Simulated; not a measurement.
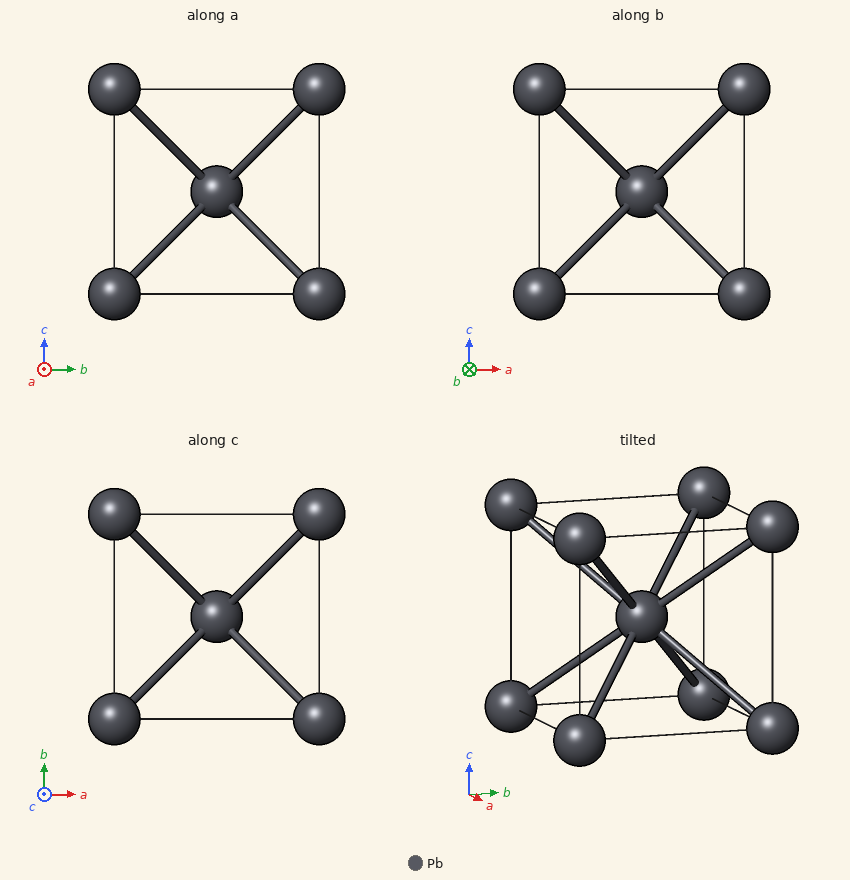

Ball-and-stick model, viewed along the a axis, along the b axis, along the c axis and slightly off an axis. The frame is the conventional unit cell; atoms at its boundary are shown with their periodic copies.

Lattice parameters: a = 3.9483 Å, b = 3.9483 Å, c = 3.9483 Å, α = 90.000°, β = 90.000°, γ = 90.000°.

Set out the cell and atoms as a CIF in P1 with every atom of the cell.

Answer.
```cif
data_structure
_symmetry_space_group_name_H-M 'P 1'
_symmetry_Int_Tables_number 1
_cell_length_a 3.9483
_cell_length_b 3.9483
_cell_length_c 3.9483
_cell_angle_alpha 90.000
_cell_angle_beta 90.000
_cell_angle_gamma 90.000
_cell_volume 61.55
loop_
_atom_site_label
_atom_site_type_symbol
_atom_site_fract_x
_atom_site_fract_y
_atom_site_fract_z
_atom_site_occupancy
Pb1 Pb 0.0000 0.0000 0.0000 1
Pb2 Pb 0.5000 0.5000 0.5000 1
```

The cell started as a structure type filled with this element by a generator (whether the element takes this form wasn't checked). The cell was then set to another volume. It was run through an electronic-structure code as a DFT input.

The PBE single point behind this needed 2.3 s of wall time on 2 threads (processor not recorded). The program was a development build.
